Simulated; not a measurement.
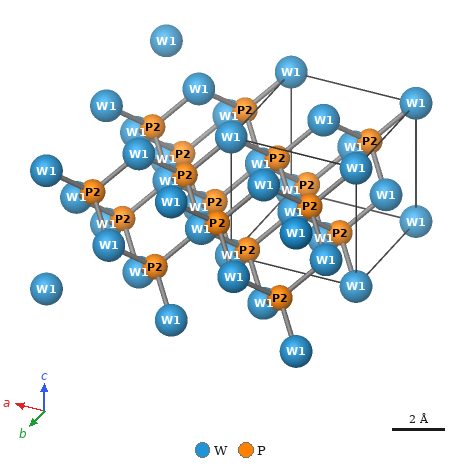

Reference structure: crystalline PW (built on the zincblende type). Style: ball-and-stick. Shown: the conventional cell (4 times the calculation's cell), repeated 2 × 2 × 1 with one cell outlined, from a free direction. Lengths and directions refer to the drawn axes.

Theory: DFT PBE, scalar-relativistic, plane waves, PAW. Set-up: plane-wave cutoff 420 eV; k-point mesh 12 × 12 × 12; occupations gaussian; smearing width 0.05 eV; no spin polarisation.

The variant: The cell is strained by +1.0 % along a and none across it (volume +1.0 %), the atoms keeping their fractional coordinates. No relaxation follows.

Q: What does the calculation give for the changed structure?

A: The energy changes by less than 1 meV per atom. Pressure: 0.0 GPa before, −1.4 GPa after. All forces vanish by symmetry. Both are metals. Among the bonded contacts that change: P–W 2.348 → 2.356 Å. The space group (tolerance 0.01 Å) goes from F-43m (No. 216) to I-4m2 (No. 119).

Run times: of two timed runs behind this (PBE single point; inputs of 2 atoms), the shorter needed 1.9 s of wall time and the longer 4.1 s, on 2 threads of Arm Neoverse V2. The hosts were shared, so the times are rough. The program was a development build.
